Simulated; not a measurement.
System: GaN, space group P6_3mc (No. 186) (cell built by us, not taken from a database).

Structure:
```yaml
crystal:
  lattice:
    - [3.21684, 0.00000, 0.00000]
    - [-1.60842, 2.78587, 0.00000]
    - [0.00000, 0.00000, 15.74751]
  atoms:
    - { symbol: Ga, position: [0.00000, 0.00000, 0.18753] }
    - { symbol: Ga, position: [0.00000, 0.00000, 0.68753] }
    - { symbol: Ga, position: [0.33333, 0.66667, 0.52071] }
    - { symbol: Ga, position: [0.66667, 0.33333, 0.02071] }
    - { symbol: Ga, position: [0.33333, 0.66667, 0.85398] }
    - { symbol: Ga, position: [0.66667, 0.33333, 0.35398] }
    - { symbol: N, position: [0.00000, 0.00000, 0.31265] }
    - { symbol: N, position: [0.00000, 0.00000, 0.81265] }
    - { symbol: N, position: [0.33333, 0.66667, 0.97921] }
    - { symbol: N, position: [0.66667, 0.33333, 0.47921] }
    - { symbol: N, position: [0.33333, 0.66667, 0.64592] }
    - { symbol: N, position: [0.66667, 0.33333, 0.14592] }
```

Calculation: optical phonons of an insulator on the approach to the zone centre along x, y and z with the field of polar modes, imaginary frequencies are negative; plane waves with PAW datasets. Level: PBE, no spin polarisation.

| setting | value |
| --- | --- |
| wave cutoff | 420 eV |
| k mesh | 12×12×2 |
| occupations | fixed |
| pressure | 0 GPa |

What does the calculation give for the polar optical modes, transverse and longitudinal, for each direction of approach to the zone centre?

Along x the polar lines lie at 511.8, 518.9, 692.1 cm⁻¹; along y the polar lines lie at 511.8, 518.9, 692.1 cm⁻¹; along z the polar lines lie at 518.9, 690.3 cm⁻¹ (lines above 2 % of the strongest).

```csv
at,frequency (cm⁻¹),degeneracy,dipole strength ((D/Å)²/amu)
x,74.8,2,0
x,75.6,2,0
x,119.8,1,0
x,119.8,1,0
x,121.9,1,0.003
x,121.9,1,0.001
x,134.9,2,0
x,159.2,1,0
x,159.9,1,0
x,277.8,1,0.037
x,279.6,1,0.001
x,323.1,1,0
x,511.8,1,87.4
x,518.9,1,83.2
x,521.1,2,0
x,526.4,2,0
x,529.4,1,0.004
x,529.5,1,1.18
x,536.2,1,0.001
x,536.2,1,0.099
x,537.1,2,0
x,656.8,1,0
x,666.0,1,0.006
x,667.9,1,0.004
x,684.0,1,0
x,686.0,1,0
x,692.1,1,84.5
y,74.8,2,0
y,75.6,2,0
y,119.8,1,0
y,119.8,1,0
y,121.9,1,0.003
y,121.9,1,0.001
y,134.9,2,0
y,159.2,1,0
y,159.9,1,0
y,277.8,1,0.037
y,279.6,1,0.001
y,323.1,1,0
y,511.8,1,87.4
y,518.9,1,83.2
y,521.1,2,0
y,526.4,2,0
y,529.4,1,0.004
y,529.5,1,1.18
y,536.2,1,0.001
y,536.2,1,0.099
y,537.1,2,0
y,656.8,1,0
y,666.0,1,0.006
y,667.9,1,0.004
y,684.0,1,0
y,686.0,1,0
y,692.1,1,84.5
z,74.8,2,0
z,75.6,2,0
z,119.8,2,0
z,121.9,2,0.005
z,134.9,2,0
z,159.2,1,0
```
(the first 60 of 76 rows)

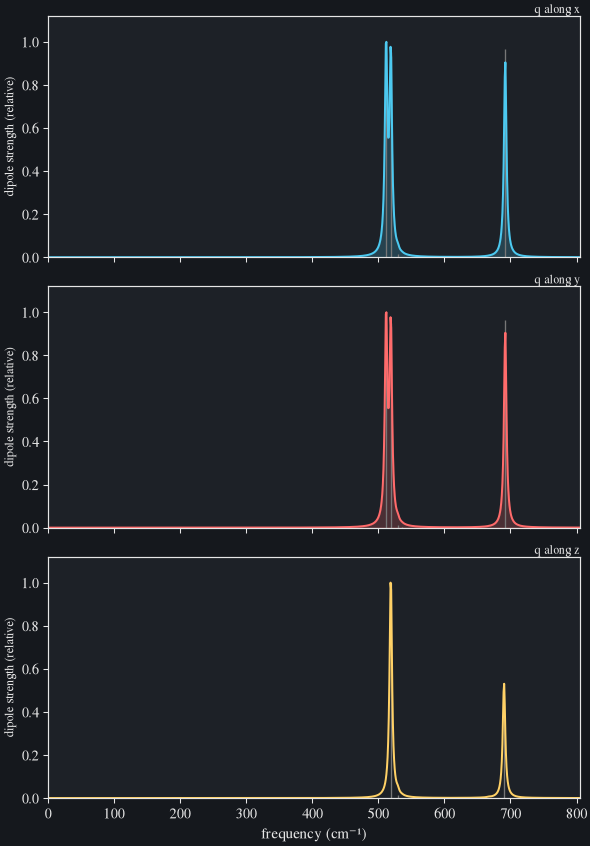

Lines are broadened by Lorentzians of 4.6 cm⁻¹ full width; each panel is scaled to its strongest line.

Note: response not fully shown to be converged on the k mesh.

Time and hardware: the PBE phonon run behind this needed 9.9 min of wall time on 4 threads of Arm Neoverse V2, with a peak memory of 3.5 GiB. The command was `dft run input.yaml --threads 4 --pin off --max-ram 8192MiB --backend cpu --events-out ev --progress --plain --runs-dir out`. The host was shared, so the time is rough. The program was a development build.
